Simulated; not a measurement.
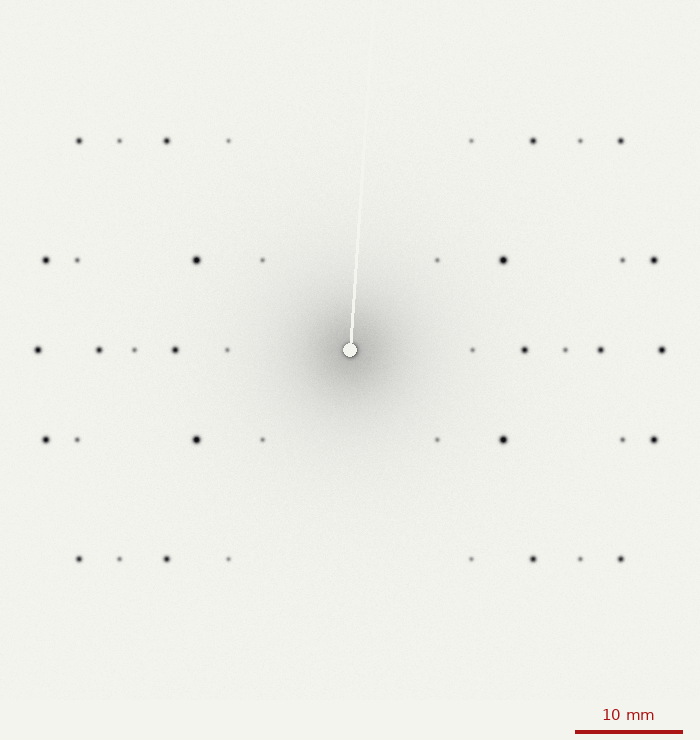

Simulated X-ray rotation photograph: Cu Kα radiation (λ = 1.5418 Å), cylindrical film of radius 28.65 mm unrolled, rotation axis vertical and normal to the beam, kinematic intensities without Lorentz or polarisation factors, the film spanning ±63° about the beam; spots down to d = 1.57 Å.

Measure the layer lines and find the identity period along the axis.

The first layer line lies 8.5 mm from the equator, so tan ν = 0.295, sin ν = 0.283 and the period is λ/sin ν = 5.45 Å. Further lines follow at 19.7 mm.

The crystal is ThTe, space group Pm-3m (No. 221), a = 3.85 Å. Structure: the input geometry of an electronic-structure calculation (not necessarily at equilibrium).

About which axis was it rotated?

About [110] (or an equivalent direction), whose length in the conventional cell is 5.445 Å.

A run of the PBE single point behind this (2 atoms in its input) took 7.9 s on 2 threads (processor not recorded). The program was a development build.
